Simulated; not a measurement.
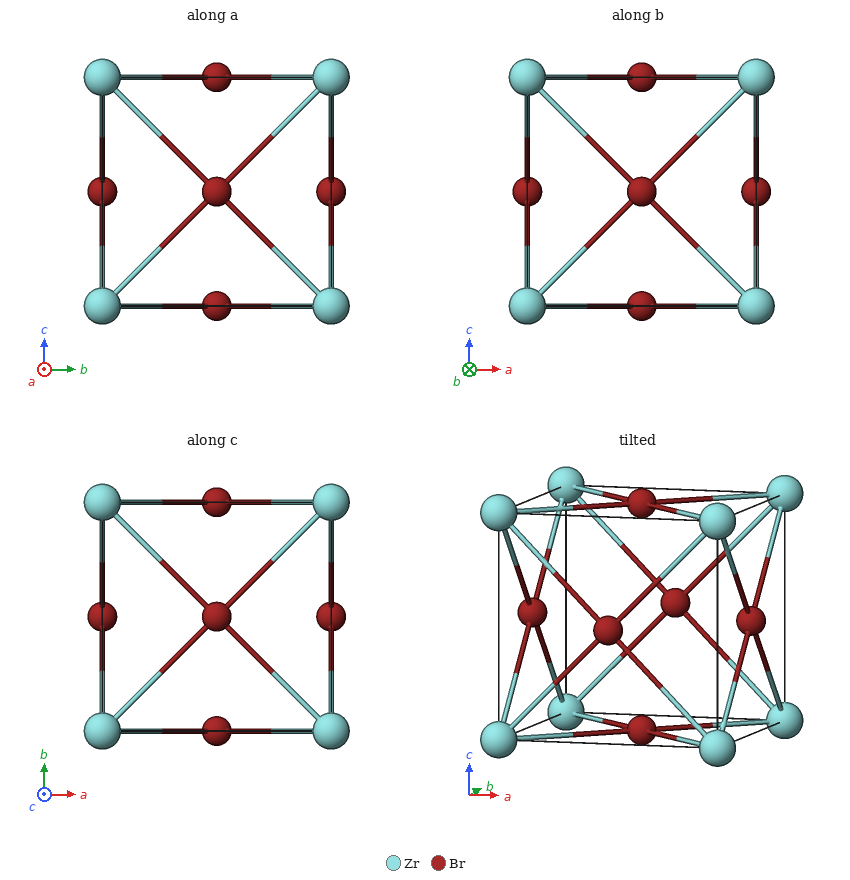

Ball-and-stick representation of a periodic structure, projected along the a axis, along the b axis, along the c axis and slightly off an axis. The outline marks the conventional unit cell.

Lattice parameters: a = 4.581 Å, b = 4.581 Å, c = 4.581 Å, α = 90.00°, β = 90.00°, γ = 90.00°. Put a along x and b in the xy plane.

Reconstruct the structure as a POSCAR file.

Answer.
```
Zr Br
1.0
     4.581    0.000    0.000
     0.000    4.581    0.000
     0.000    0.000    4.581
Zr Br
1 3
Direct
  0.0000 0.0000 0.0000
  0.5000 0.5000 0.0000
  0.5000 0.0000 0.5000
  0.0000 0.5000 0.5000
```

The structure comes from a structure type filled with these elements by a generator (whether the compound takes this form wasn't checked). Earlier steps of the study may have refined or changed the cell and positions. It was run through an electronic-structure code as a DFT input.

The PBE single point behind this (4 atoms in its input) took 11 s on one thread of Intel Xeon at 2.5 GHz (Skylake/Cascade Lake), with a peak memory of 0.37 GiB. The host was shared, and the program was a development build.
